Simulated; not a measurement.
# What a change does: band-structure calculation on GaN

System: GaN (F-43m, 2 atoms in the cell).
Method of run A: DFT, r2SCAN, plane waves, PAW, no spin polarisation.

The structure was built on a prototype by a generator. The geometry comes from this level: r2SCAN. Text and figures count atoms from 1; the logs count them from 0 in places.

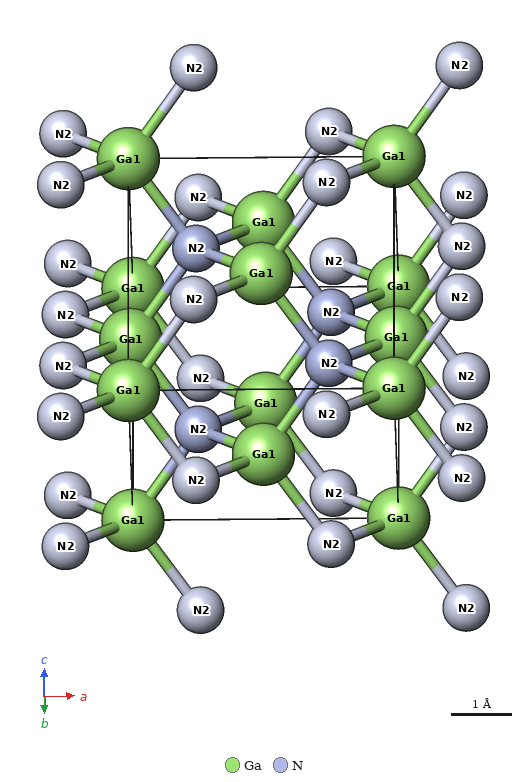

Fig. 1: The structure (ball-and-stick view of the cell 4 times as large as that of the calculation, set on its symmetry axes, seen at an oblique angle; neighbours outside the cell are drawn fainter; atoms are numbered from 1 in the order of the input). Near neighbours in the crystal (not all of them lie inside the picture): Ga has 4 N at 1.95 Å; N has 4 Ga at 1.95 Å.

Input file, run A:
```yaml
crystal:
  lattice:
    - [0.0, 2.2489525428, 2.2489525428]
    - [2.2489525428, 0.0, 2.2489525428]
    - [2.2489525428, 2.2489525428, 0.0]
  atoms:
    - { symbol: Ga, position: [0.0, 0.0, 0.0] }
    - { symbol: "N", position: [0.25, 0.25, 0.25] }
kpoints:
  mp_grid: { grid: [10, 10, 10] }
  band_path:
    path:
      - [0.0, 0.0, 0.0]
      - [-0.5, -0.5, 0.0]
      - [-0.375, -0.375, 0.25]
      - [-0.375, 0.0, 0.375]
      - [0.0, 0.0, 0.5]
      - [-0.5, -0.25, 0.25]
    npoints: 1
hamiltonian:
  xc: r2scan
scf:
  occupations: { method: fixed }
  n_extra_bands: 4
output:
  forces: true
  stress: true
  eigenvalues: true
```

Launched with:
```bash
dft run input.yaml --threads 2 --pin off --max-ram 3686MiB --backend cpu --events-out ev --progress --plain --runs-dir out
```

Hardware: 2 threads of Arm Neoverse V2, 24 GiB of memory available, shared host.

Output, shortened to warnings, some set-up lines, iterations and results (run A):
```
Basis set: ecut = 500 eV, 561 PW (Γ), exchange–correlation on 96×96×96 points (64 copies of the dense FFT grid, shifted against one another)
Symmetry: 24 space group operations
k-points: 47 of 1000 (time reversal used)
Initial density: superposition of atomic densities (neutral atoms: chi_scale 0, normalization atom), corrected by the library's trained network
[...]
SCF iter   1: F=—  HF=-4176.341328 eV  |F-HF|=—  |Δ(HF+E_count)|=         —  Δρ=1.24e-2  dr2=1.34e-2  dr2_τ=9.53e-2  ethr=1.77e-3  ⟨swp⟩=4.2  Hψ=2800  notcnv=0  defer=57
SCF iter   2: F=—  HF=-4176.372930 eV  |F-HF|=—  |Δ(HF+E_count)|=   3.16e-2  Δρ=4.55e-3  dr2=2.94e-3  dr2_τ=1.07e-4  ethr=7.45e-5  ⟨swp⟩=2.3  Hψ=1518  notcnv=0  defer=92
SCF iter   3: F=—  HF=-4176.373013 eV  |F-HF|=—  |Δ(HF+E_count)|=   8.30e-5  Δρ=3.16e-3  dr2=7.37e-4  dr2_τ=6.22e-5  ethr=1.63e-5  ⟨swp⟩=2.1  Hψ=1086  notcnv=0  defer=92
SCF iter   4: F=—  HF=-4176.373109 eV  |F-HF|=—  |Δ(HF+E_count)|=   9.64e-5  Δρ=7.54e-4  dr2=1.00e-4  dr2_τ=3.09e-5  ethr=4.09e-6  ⟨swp⟩=3.0  Hψ=1126  notcnv=0  defer=92
SCF iter   5: F=—  HF=-4176.373100 eV  |F-HF|=—  |Δ(HF+E_count)|=   9.88e-6  Δρ=1.43e-4  dr2=4.47e-6  dr2_τ=2.47e-7  ethr=5.56e-7  ⟨swp⟩=2.1  Hψ=831  notcnv=0  defer=13
SCF iter   6: F=—  HF=-4176.373102 eV  |F-HF|=—  |Δ(HF+E_count)|=   2.86e-6  Δρ=9.92e-5  dr2=2.16e-6  dr2_τ=1.21e-7  ethr=2.48e-8  ⟨swp⟩=2.0  Hψ=902  notcnv=0
SCF iter   7: F=—  HF=-4176.373102 eV  |F-HF|=—  |Δ(HF+E_count)|=   2.93e-7  Δρ=4.80e-5  dr2=5.11e-7  dr2_τ=5.39e-9  ethr=1.20e-8  ⟨swp⟩=1.0  Hψ=611  notcnv=0
SCF iter   8: F=-4176.373102 eV  HF=-4176.373102 eV  |F-HF|=1.43e-8  |Δ(HF+E_count)|=   9.27e-8  Δρ=9.92e-6  dr2=2.29e-8  dr2_τ=1.76e-10  ethr=5.56e-10  ⟨swp⟩=3.9  Hψ=2843  …
SCF 1 converged in 8 iterations: F = -4176.373102 eV  dr2 = 2.29e-8
NSCF: frozen V_eff on 6 k-points
SCF converged after 8 iterations
Free energy (F): -4176.373102 eV
Harris-Foulkes:  -4176.373102 eV  (|F-HF|=1.43e-8)
Internal energy: -4176.373102 eV  (E = F + TS)
E sigma→0 (E₀):  -4176.373102 eV
Fermi energy:    9.466231 eV
--- Per-component energies (eV) ---
  E_band       = -15.033380
  E_kinetic    = 247.082145
  E_local      = -1948.489167  (includes V_loc(G=0)·N_el)
  E_nonlocal   = 476.371939
  E_hartree    = 898.977731
  E_xc         = -121.774560
  E_vxc        = -143.643742  (∫ρ·V_xc dr)
  E_paw        = -2137.213305  (= ΣΔE_a)
  E_vpaw       = -452.159934  (= ΣTr[D̂ρ^β])
  E_aug_tail   = -0.000022  (compensation charges beyond the density's cutoff)
  E_vtau       = 7.851680  (kinetic-family band-sum trace: ∫τ·v_τ [+ j·A + Jᵃ·Aᵃ] dr)
  E_ewald      = -1590.645229
  E_core_change = -0.682634  (= ΣΔE_core)
  E_smearing   = -0.000000  (= −TS)
  E_closure    = -0.000000  (closes the sum)
  Σ components = -4176.373102   (vs F -4176.373102, Δ=0.00e0)
--- Forces (eV/Å), atoms counted from 1 ---
  atom   1  Ga     0.00000000    -0.00000000    -0.00000000
  atom   2  N     -0.00000000     0.00000000    -0.00000000
  max |Σ_I F_I| component: 5.55e-17 eV/Å
--- Stress (GPa, compression-positive) ---
       -0.002827      -0.000000      -0.000000
        0.000000      -0.002827       0.000000
       -0.000000       0.000000      -0.002827
  P = ⅓ Tr σ = -0.0028 GPa (-0.028 kbar)
```

Run B used a changed input.

The two runs side by side:

| quantity | run A | run B |
| --- | --- | --- |
| outcome | converged | converged |
| free energy per atom (eV) | −2088.1866 | −2083.9466 |
| gap on the mesh (eV) | 2.17 | 1.76 |
| pressure (GPa) | 0.00 | 6.22 |
| largest force (eV/Å) | 0.000 | 0.000 |
| SCF iterations | 8 | 6 |
| irreducible k-points | 47 | 47 |
| plane waves at Γ | 561 | 459 |
| wall time (shared host) | 1.8 s | 0.9 s |

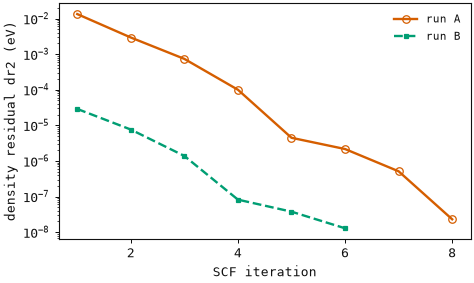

Fig. 2: Convergence of the two runs: density residual dr2 against the SCF iteration. Run A takes 8 iterations in all, and run B takes 6.

Which change of the input explains these differences?

The change (lines with − go, lines with + come):
```diff
-  xc: r2scan
+  xc: pbe
```

The total energies belong to different methods, so their difference says nothing on which is more stable or more accurate. The gap on the mesh goes from 2.17 to 1.76 eV. The pressure goes from 0.00 to 6.22 GPa. The functional changes from r2SCAN to PBE. The SCF takes 6 iterations against 8. The default cutoff goes from 500 to 420 eV with the change. The plane waves at Γ go from 561 to 459.

Output, shortened to warnings, some set-up lines, iterations and results (run B):
```
Basis set: ecut = 420 eV, 459 PW (Γ), exchange–correlation on 48×48×48 points (8 copies of the dense FFT grid, shifted against one another)
Symmetry: 24 space group operations
k-points: 47 of 1000 (time reversal used)
Initial density: superposition of atomic densities (neutral atoms: chi_scale 0, normalization atom), corrected by the library's trained network
[...]
SCF iter   1: F=—  HF=-4167.892945 eV  |F-HF|=—  |Δ(HF+E_count)|=         —  Δρ=6.30e-4  dr2=2.89e-5  ethr=1.77e-3  ⟨swp⟩=4.3  Hψ=2806  notcnv=0  defer=70
SCF iter   2: F=—  HF=-4167.893243 eV  |F-HF|=—  |Δ(HF+E_count)|=   2.98e-4  Δρ=3.35e-4  dr2=7.62e-6  ethr=1.60e-7  ⟨swp⟩=2.8  Hψ=1564  notcnv=0  defer=89
SCF iter   3: F=—  HF=-4167.893284 eV  |F-HF|=—  |Δ(HF+E_count)|=   4.13e-5  Δρ=1.39e-4  dr2=1.38e-6  ethr=4.23e-8  ⟨swp⟩=2.0  Hψ=1014  notcnv=0  defer=92
SCF iter   4: F=—  HF=-4167.893294 eV  |F-HF|=—  |Δ(HF+E_count)|=   9.55e-6  Δρ=2.11e-5  dr2=8.17e-8  ethr=7.69e-9  ⟨swp⟩=2.0  Hψ=1034  notcnv=0  defer=93
SCF iter   5: F=-4167.893294 eV  HF=-4167.893294 eV  |F-HF|=2.87e-8  |Δ(HF+E_count)|=   9.90e-9  Δρ=1.42e-5  dr2=3.75e-8  ethr=4.54e-10  ⟨swp⟩=2.0  Hψ=1034  notcnv=0  defer=92
SCF iter   6: F=-4167.893294 eV  HF=-4167.893294 eV  |F-HF|=1.01e-8  |Δ(HF+E_count)|=   4.61e-9  Δρ=7.88e-6  dr2=1.28e-8  ethr=2.08e-10  ⟨swp⟩=4.8  Hψ=3008  notcnv=0
SCF 1 converged in 6 iterations: F = -4167.893294 eV  dr2 = 1.28e-8
NSCF: frozen V_eff on 6 k-points
SCF converged after 6 iterations
Free energy (F): -4167.893294 eV
Harris-Foulkes:  -4167.893294 eV  (|F-HF|=1.01e-8)
Internal energy: -4167.893294 eV  (E = F + TS)
E sigma→0 (E₀):  -4167.893294 eV
Fermi energy:    9.742183 eV
--- Per-component energies (eV) ---
  E_band       = -4.169682
  E_kinetic    = 247.385686
  E_local      = -1945.179286  (includes V_loc(G=0)·N_el)
  E_nonlocal   = 474.323996
  E_hartree    = 895.366066
  E_xc         = -128.913303
  E_vxc        = -134.287804  (∫ρ·V_xc dr)
  E_paw        = -2120.231350  (= ΣΔE_a)
  E_vpaw       = -437.142796  (= ΣTr[D̂ρ^β])
  E_aug_tail   = 0.000127  (compensation charges beyond the density's cutoff)
  E_ewald      = -1590.645229
  E_smearing   = -0.000000  (= −TS)
  E_closure    = -0.000000  (closes the sum)
  Σ components = -4167.893294   (vs F -4167.893294, Δ=0.00e0)
--- Forces (eV/Å), atoms counted from 1 ---
  atom   1  Ga     0.00000000    -0.00000000     0.00000000
  atom   2  N     -0.00000000     0.00000000     0.00000000
  max |Σ_I F_I| component: 2.89e-17 eV/Å
--- Stress (GPa, compression-positive) ---
        6.219492      -0.000000       0.000000
        0.000000       6.219492       0.000000
       -0.000000       0.000000       6.219492
  P = ⅓ Tr σ = 6.2195 GPa (62.195 kbar)
```

For run B: The cell is under a pressure of 6.2 GPa at this level, so it is not at its volume of zero pressure.
